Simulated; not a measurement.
# Wannier-function calculation of MgZnO2

- system: MgZnO2 (R-3m, 4 atoms in the cell)
- method: maximally localised Wannier functions of PBE bands, plane waves, PAW, no spin polarisation

The structure was built on a prototype by a generator; it need not be a known phase. The geometry comes from this level: r2SCAN. It belongs to a series of runs on one base structure; here: anion s p.

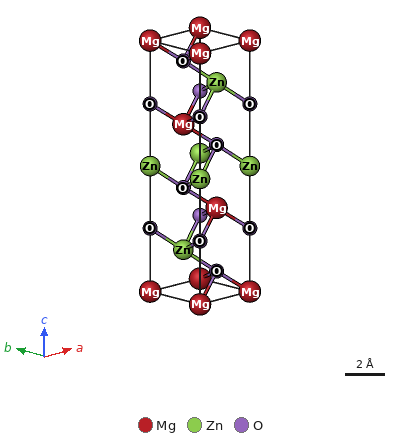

Figure 1. The structure (ball-and-stick view of the cell 3 times as large as that of the calculation, set on its symmetry axes, seen at an oblique angle). An atom can appear more than once, as a periodic image.

## Input file
```yaml
crystal:
  lattice:
    - [1.5003450392, 0.8662246123, 4.8749655303]
    - [-1.5003450392, 0.8662246123, 4.8749655303]
    - [0.0, -1.7324492245, 4.8749655303]
  atoms:
    - { symbol: Mg, position: [1.0, 0.0, 0.0] }
    - { symbol: Zn, position: [0.5, 0.5, 0.5] }
    - { symbol: O, position: [0.2522541059, 0.2522541059, 0.2522541059] }
    - { symbol: O, position: [0.7477458941, 0.7477458941, 0.7477458941] }
kpoints:
  mp_grid: { grid: [8, 8, 8] }
  band_path:
    path:
      - [[0.0, 0.0, 0.0], [0.5, 0.5, 0.5], [0.8122845653486, 0.1877154346514, 0.5]]
      - [[0.5, -0.1877154346514, 0.1877154346514], [0.5, -1.232984773669e-16, -8.795898090623e-17], [0.0, 0.0, 0.0], [0.3438577173257, -0.3438577173257, -4.580488272135e-17]]
      - [[0.6561422826743, -1.328482550363e-16, 0.3438577173257], [0.5, -6.216926211488e-17, 0.5], [0.0, 0.0, 0.0]]
    npoints: 10
hamiltonian:
  xc: pbe
scf:
  occupations: { method: fixed }
  n_extra_bands: 6
output:
  forces: false
  stress: false
  eigenvalues: true
  wannier:
    kmesh: [10, 10, 10]
    projections: [{ species: O, l: s, shell: 2 }, { species: O, l: p, shell: 2 }]
    minimise: true
    write_hr: true
    conv_tol: 1.0e-08
    max_iter: 3000
```

## File wannier.win
```
! dft wannier90 interface
! projections by site (counted from 0) and shell: 2 2S, 3 2S, 2 2P, 3 2P
! states of the run's bands (counted from 1): 5-6, combinations of 7-17
! their least projectability: 0.7282
num_bands = 8
num_wann  = 8
num_iter  = 2000
conv_tol = 1e-8
conv_window = 5
guiding_centres = true
write_hr = true

begin unit_cell_cart
Ang
       1.5003450392062587       0.8662246122797196        4.874965530297039
      -1.5003450392062587       0.8662246122797196        4.874965530297039
                      0.0      -1.7324492245094398        4.874965530305923
end unit_cell_cart

begin atoms_frac
Mg                       1.0                      0.0                      0.0
Zn                       0.5                      0.5                      0.5
O               0.2522541059             0.2522541059             0.2522541059
O               0.7477458941             0.7477458941             0.7477458941
end atoms_frac

mp_grid = 10 10 10
```

Hardware: 4 threads of Arm Neoverse V1, 24 GiB of memory available, shared host.

Launched with:
```bash
dft run input.yaml --threads 4 --pin off --max-ram 3686MiB --backend cpu --events-out ev --progress --plain --runs-dir out
```

## What the program printed
```
basis.fft_grid_basis auto: the FFT boxes are laid along the combinations [[1, 0, -1], [0, 1, -1], [0, 0, 1]] of the cell's own vectors, 3.001, 3.001 and 5.174 Å long. The dense box has 24×24×36 points. Along the cell's own vectors, as sized, it would have 36×36×36, 2.25 times as many. Of the 12 symmetry operations that the crystal satisfies within crystal.symmetry.tolerance (time reversal apart; of a slab, those that keep its plane) the dense box along the cell's own vectors carries 12, and the one as laid loses 8 of those. basis.fft_grid_basis: typed keeps the cell's own vectors: state it where this run's energies or levels are differenced outside the engine with another run's, or held beside a run that keeps those vectors.
scf.n_extra_bands = 6 over 17 filled bands (N_el = 34.0): the run solves 23 bands
Engine: dft, aarch64-unknown-linux-gnu
Pseudopotentials: kind: paw
Pseudopotential: Mg, paw, valence charge 10, recommended cutoff 420 eV (normal), Mg.paw
Pseudopotential: Zn, paw, valence charge 12, recommended cutoff 420 eV (normal), Zn.paw
Pseudopotential: O, paw, valence charge 6, recommended cutoff 420 eV (normal), O.paw
Functional definition: PBE
  parameter kappa = 0.804
  parameter beta = 0.06672455060314922
  exchange = pbe_x(kappa = kappa, mu = beta*pi^2/3)
  correlation = pbe_c(beta = beta)
Crystal: 4 atoms, lattice volume = 38.014 Å³
Basis set: ecut = 420 eV, 707 PW (Γ), FFT grids on a1−a3, a2−a3, a3
Bands: 23, of which v1, the nominal top of the filled ones, is band 17 counted from 1 (16 counted from 0)
Symmetry: 12 space group operations
Space group: R-3m (ITA 166), of the structure as read, at distance tolerance 3.4e-5 Å
k-points: 65 of 512
Non-local potential: Mg, projectors of the file, l = 0: 3, l = 1: 2, l = 2: 1
Non-local potential: Zn, projectors of the file, l = 0: 2, l = 1: 2, l = 2: 3, l = 3: 1
Non-local potential: O, projectors of the file, l = 0: 2, l = 1: 2, l = 2: 1
PAW form: soft (Blöchl's): semilocal exchange-correlation on the pseudo side does not see the compensation charge
PAW one-centre angular grid: Mg, 110 points (default); XC on 64 Gauss nodes
PAW one-centre angular grid: Zn, 590 points (default); XC on 64 Gauss nodes
PAW one-centre angular grid: O, 110 points (default); XC on 64 Gauss nodes
Initial density: superposition of atomic densities (neutral atoms: chi_scale 0, normalization atom), corrected by the library's trained network
Initial wavefunctions: pseudopotential atomic-orbital guess
Functional: x = pbe(κ = 0.804, μ = 0.2195149727645171), c = pbe(β = 0.06672455060314922)
SCF iter   1: F=—  HF=-6380.661546 eV  |F-HF|=—  |Δ(HF+E_count)|=         —  Δρ=8.69e-4  dr2=1.61e-4  ethr=1.77e-3  ⟨swp⟩=4.8  Hψ=6289  notcnv=0  defer=255
preconditioner: auto → none  [insulator: Δε(μ)=2.674 eV  Ē_g=15.782 eV  n_scr=16 (ndim 8)  ℏωp=30.7 eV  f_vac=0.000  ε∞_Penn≈4.8]
SCF iter   2: F=—  HF=-6380.661632 eV  |F-HF|=—  |Δ(HF+E_count)|=   8.60e-5  Δρ=5.55e-4  dr2=4.70e-5  ethr=4.75e-7  ⟨swp⟩=2.2  Hψ=3246  notcnv=0  defer=260
SCF iter   3: F=—  HF=-6380.661680 eV  |F-HF|=—  |Δ(HF+E_count)|=   4.80e-5  Δρ=2.41e-4  dr2=8.87e-6  ethr=1.38e-7  ⟨swp⟩=2.0  Hψ=2083  notcnv=0  defer=207
SCF iter   4: F=—  HF=-6380.661706 eV  |F-HF|=—  |Δ(HF+E_count)|=   2.63e-5  Δρ=1.13e-4  dr2=1.76e-6  ethr=2.61e-8  ⟨swp⟩=2.0  Hψ=2126  notcnv=0  defer=235
iter 5 did not close the SCF: its close was put off for the readings that it lacked (scf_convergence_deferred on its scf_iter line)
SCF iter   5: F=-6380.661712 eV  HF=-6380.661712 eV  |F-HF|=2.69e-7  |Δ(HF+E_count)|=   5.67e-6  Δρ=3.04e-5  dr2=9.74e-8  ethr=5.19e-9  ⟨swp⟩=2.1  Hψ=2215  notcnv=0  defer=253
SCF iter   6: F=-6380.661712 eV  HF=-6380.661712 eV  |F-HF|=6.63e-9  |Δ(HF+E_count)|=   2.94e-7  Δρ=1.01e-5  dr2=1.12e-8  ethr=2.87e-10  ⟨swp⟩=5.8  Hψ=6737  notcnv=0
SCF 1 converged in 6 iterations: F = -6380.661712 eV  dr2 = 1.12e-8
  greatest PAW one-centre occupation: 1.000 electrons in one spin orbital (limit 2), on the Mg atom at site 0 (counted from 0), in its partial waves of l = 0
NSCF: frozen V_eff on 73 k-points
NSCF: frozen V_eff on 119 k-points
the Wannier pass solved 119 of the 1000 points of its mesh, and has the states at the others by symmetry: states obtained by the crystal's operations at points that were solved too leave a residual of 2.58e-13 eV (read by the count's bands and the next), within 8.33e-6 eV
SCF converged after 6 iterations
Free energy (F): -6380.661712 eV
Harris-Foulkes:  -6380.661712 eV  (|F-HF|=6.63e-9)
Internal energy: -6380.661712 eV  (E = F + TS)
E sigma→0 (E₀):  -6380.661712 eV
Fermi energy:    9.238270 eV
--- Per-component energies (eV) ---
  E_band       = -208.988872
  E_kinetic    = 563.044876
  E_local      = -3309.488602  (includes V_loc(G=0)·N_el)
  E_nonlocal   = 812.768984
  E_hartree    = 1255.785299
  E_xc         = -315.530477
  E_vxc        = -280.338667  (∫ρ·V_xc dr)
  E_paw        = -2442.755117  (= ΣΔE_a)
  E_vpaw       = -506.547686  (= ΣTr[D̂ρ^β])
  E_aug_tail   = 0.004566  (compensation charges beyond the density's cutoff)
  E_ewald      = -2944.491241
  E_smearing   = -0.000000  (= −TS)
  E_closure    = 0.000000  (closes the sum)
  Σ components = -6380.661712   (vs F -6380.661712, Δ=0.00e0)
--- Band table (eV; the first three rows and the last of 65) ---
  k-point 0: bands = ["-63.5975", "-30.3690", "-30.3281", "-30.3281", "-8.7508", "-7.3741", "2.9395", "4.3506", "4.3506", "5.0303", "5.0303", "5.6097", "8.5096", "8.5096", "8.5263", "8.9119", "8.9119", "11.9167", "15.8481", "20.6176", "23.5742", "23.5742", "25.7676"]
  k-point 1: bands = ["-63.5967", "-30.3673", "-30.3370", "-30.3301", "-8.5938", "-7.3358", "3.1736", "4.3084", "4.4014", "4.9525", "4.9978", "5.5895", "7.6252", "8.0045", "8.4033", "8.8331", "8.8597", "12.9060", "16.6200", "20.4119", "22.1671", "23.7875", "23.8687"]
  k-point 2: bands = ["-63.5949", "-30.3632", "-30.3581", "-30.3349", "-8.1816", "-7.2464", "3.6832", "4.3254", "4.4654", "4.5502", "5.0052", "5.5138", "6.6044", "6.8789", "8.0702", "8.6960", "8.7141", "14.5446", "18.0782", "19.6501", "20.7629", "21.9980", "24.0622"]
  k-point 64: bands = ["-63.5975", "-30.3693", "-30.3281", "-30.3281", "-8.1251", "-8.1248", "3.9576", "4.3846", "4.3846", "5.0354", "5.0354", "5.9673", "6.1942", "8.1396", "8.1396", "9.2383", "9.2383", "14.2258", "15.1448", "21.3842", "21.7931", "23.9761", "23.9761"]
Wannier search: line search 1 of at most 3000: gauge-dependent spread (as the search counts it) 1.8514729 Å², largest recent change 3.0e-1 Å² and fall left 1.9e-3 Å² against conv_tol 1.0e-8 Å², 0 stops escaped
```

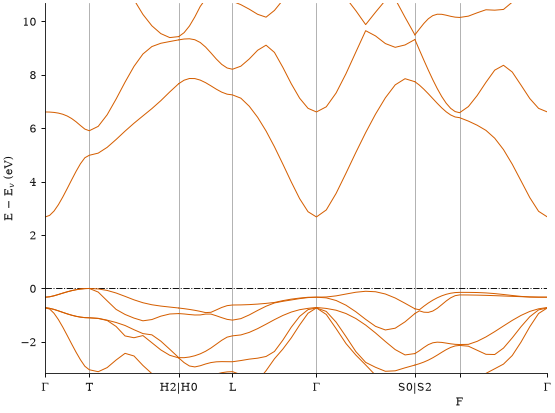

Figure 2. Band structure along Γ–T–H2|H0–L–Γ–S0|S2–F–Γ, with energies from the valence-band top. There is a gap of 2.68 eV on this path, indirect, from T to Γ.

## Summary

| quantity | value |
| --- | --- |
| outcome | converged |
| space group (tolerance 0.01 Å) | R-3m (166) |
| electrons treated | 34 |
| free energy | −6380.6617 eV |
| total spread of the Wannier functions | 14.366 Å² |
| Fermi energy | 9.238 eV |
| gap on the k-point mesh | 2.68 eV |
| wall time | 5.2 s (CPU time 17 s) |
| peak memory | 0.55 GiB |
